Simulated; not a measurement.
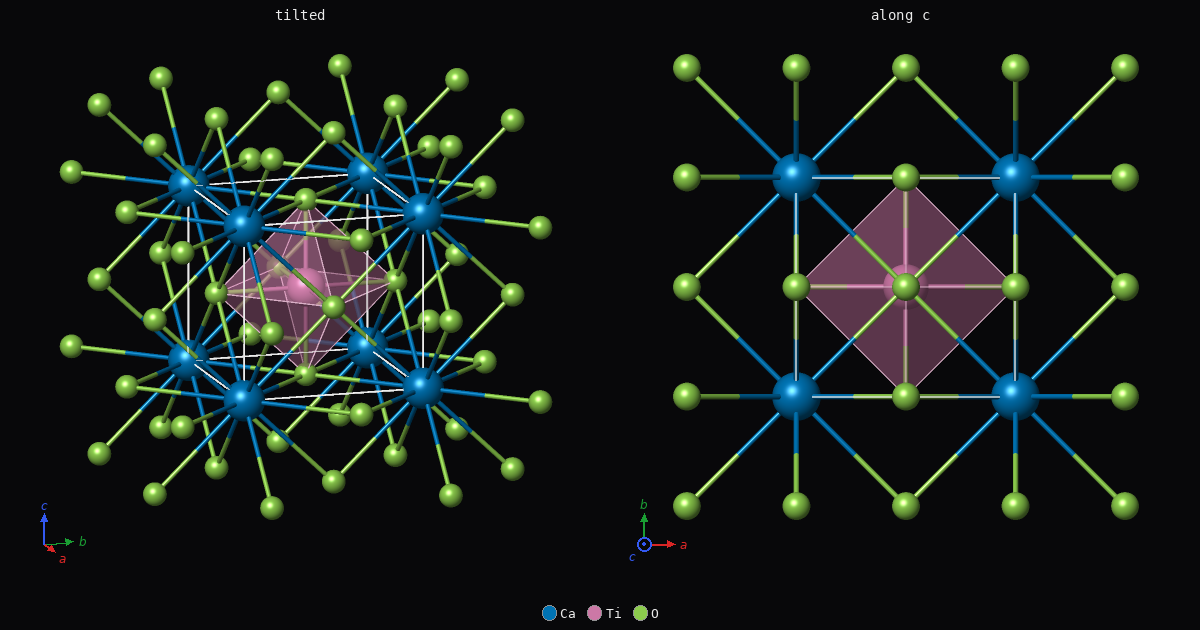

This polyhedral model is shown slightly off an axis and along the c axis. The parallelepiped is the conventional unit cell. Some neighbours outside the box are added.

CaTiO₃, space group P4/mmm (No. 123), a = 3.968 Å, b = 3.968 Å, c = 3.793 Å, α = 90.00°, β = 90.00°, γ = 90.00°. The model was built from a structure type filled with these elements by a generator (whether the compound takes this form wasn't checked). The cell was then strained or its atoms displaced on purpose. A calculation with the program used it as input.

This one geometry was computed with an electronic-structure code (DFT, plane waves, PAW) at three levels of theory: PBE, r2SCAN and HSE06. It was relaxed with r2SCAN and then strained.

Which level gives the highest pressure at this volume, and what does that say about its equilibrium volume?

Highest: PBE (-2.9 GPa), which points to the largest equilibrium volume. Lowest, with the smallest volume: HSE06 (-8.5 GPa). Levels within 0.5 GPa of each other can't be told apart.

How does the band gap change with the level of theory?

PBE: a gap of 1.80 eV, indirect; r2SCAN: a gap of 2.18 eV, indirect; HSE06: a gap of 3.26 eV, indirect.

Collect the results in a table.

| level | cutoff (eV) | k-mesh of the run's cell | gap (eV) | pressure (GPa) |
| --- | --- | --- | --- | --- |
| PBE | 420 | 6×6×6 | 1.80 | -2.9 |
| r2SCAN | 500 | 6×6×6 | 2.18 | -7.2 |
| HSE06 | 420 | 4×4×4 | 3.26 | -8.5 |

Gaps are taken on the k-mesh or band path of each run.

Wall time of the runs with 5 atoms in the input: PBE single point, 1.7 s on 2 threads; r2SCAN single point, 3.9 s on 2 threads; HSE06 single point, 30 s on one NVIDIA H100 GPU, with 2 threads. They ran on 2 threads of AMD EPYC 7R13 (Zen 3), plus one NVIDIA H100 GPU for one of the runs. Each time covers all that its run computed. The hosts were shared with other jobs. The program was a development build.
